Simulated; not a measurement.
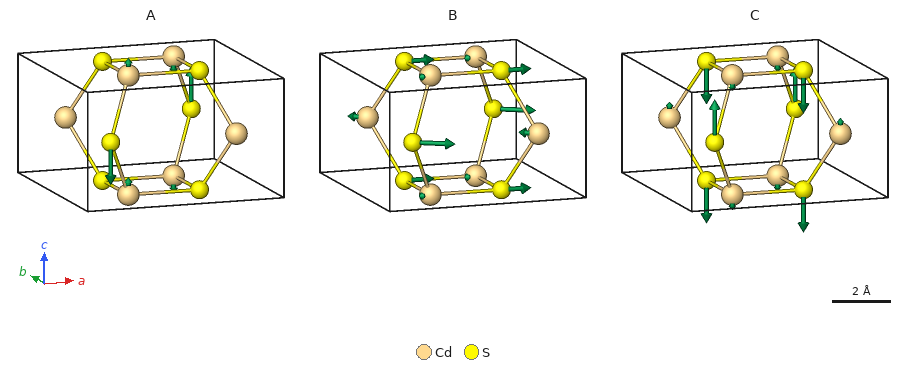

Modes of solid CdS (a generated structure), space group P4₂/mnm (No. 136), at the zone centre (one member of each degenerate set). Displacements are drawn as green arrows; their common scale and sign are arbitrary. Style: ball-and-stick. Shown: the cell of the calculation, slightly off an axis.

Level of theory: DFT PBE, scalar-relativistic, plane waves, PAW.

Frequencies are those without the non-analytic (LO–TO) term.

> Which are infrared-active and which Raman-active?

A is E_g, Raman-active by symmetry (248 cm⁻¹). B is E_u, infrared-active by symmetry (203 cm⁻¹). C is B₁u, silent by symmetry (neither infrared- nor Raman-active) (270 cm⁻¹). The crystal has a centre of inversion, so no mode is both.

Run time: the PBE phonon run behind this took 5.7 min (wall time) on 4 threads of Arm Neoverse V2, with a peak memory of 2.9 GiB. The host was shared with other jobs. The program was a development build.
